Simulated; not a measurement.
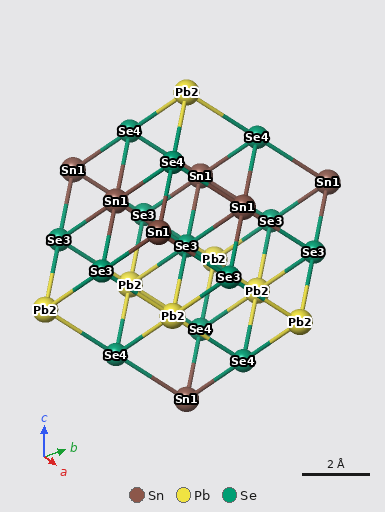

This is the input geometry for a relaxation of solid SnPbSe2 (a generated structure, set up in R-3m). A ball-and-stick model of the atoms within 5.0 Å of the atom that moves most (axes of the conventional cell (3 times the calculation's cell)), seen slightly off an axis. Lengths and directions refer to the drawn axes.

The calculation used an electronic-structure code, DFT, PBE, plane waves, PAW.

Input file:
```yaml
crystal:
  lattice:
    - [1.9585079465, 1.1307450901, 6.3964601683]
    - [-1.9585079465, 1.1307450901, 6.3964601683]
    - [0.0, -2.2614901803, 6.3964601683]
  atoms:
    - { symbol: Sn, position: [1.0, 0.0, 0.0] }
    - { symbol: Pb, position: [0.5, 0.5, 0.5] }
    - { symbol: Se, position: [0.25, 0.25, 0.25] }
    - { symbol: Se, position: [0.75, 0.75, 0.75] }
kpoints:
  mp_grid: { grid: [8, 8, 8] }
hamiltonian:
  xc: pbe
scf:
  occupations: { method: fermi_dirac, width: 0.02 }
relax:
  f_tol: 0.005
  cell: {}
output:
  write_density: true
  write_potential: true
  elf: true
  volumetric_format: npy
```

Command:
```bash
dft run input.yaml --threads 2 --pin off --max-ram 2211MiB --backend cpu --events-out ev --progress --plain --runs-dir out
```

### Where does the relaxation end?

The largest moves relative to the cell, 0.056 Å, are those of Se3 and Se4. Se3 goes along +c. Pb and Sn stay in place. Cell: a = b 3.917 → 4.340 Å (+10.8 %), c 19.189 → 21.278 Å (+10.9 %). Volume +36.1 %. Some distances before and after: Pb2–Se3 2.770 → 3.103 Å, Sn1–Se3 2.770 → 3.038 Å. The space group stays R-3m (No. 166). After 6 accepted moves (8 points after the start) the energy has fallen by 531 meV per atom. The largest force component goes from 0.8 to 0.00075 eV/Å. The pressure goes from 28.71 to 0.01 GPa. At 2 points the geometry stayed and the basis and grid were re-selected for the new cell (energy shift of 1.9 meV per atom at most each time). Cost: 2.4 min on 2 threads of Arm Neoverse N1, on a shared host, peak memory 0.56 GiB.

Final geometry:

```
Sn Pb Se
1.0
     2.17017    1.25295    7.09267
    -2.17017    1.25295    7.09267
     0.00000   -2.50589    7.09267
Sn Pb Se
1 1 2
Direct
  0.00000 0.00000 0.00000
  0.50000 0.50000 0.50000
  0.25265 0.25265 0.25265
  0.74735 0.74735 0.74735
```

After the run, drawn alike:

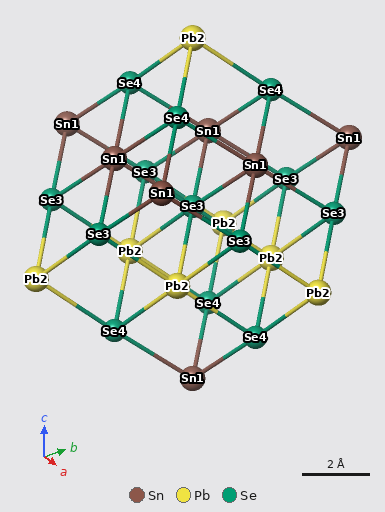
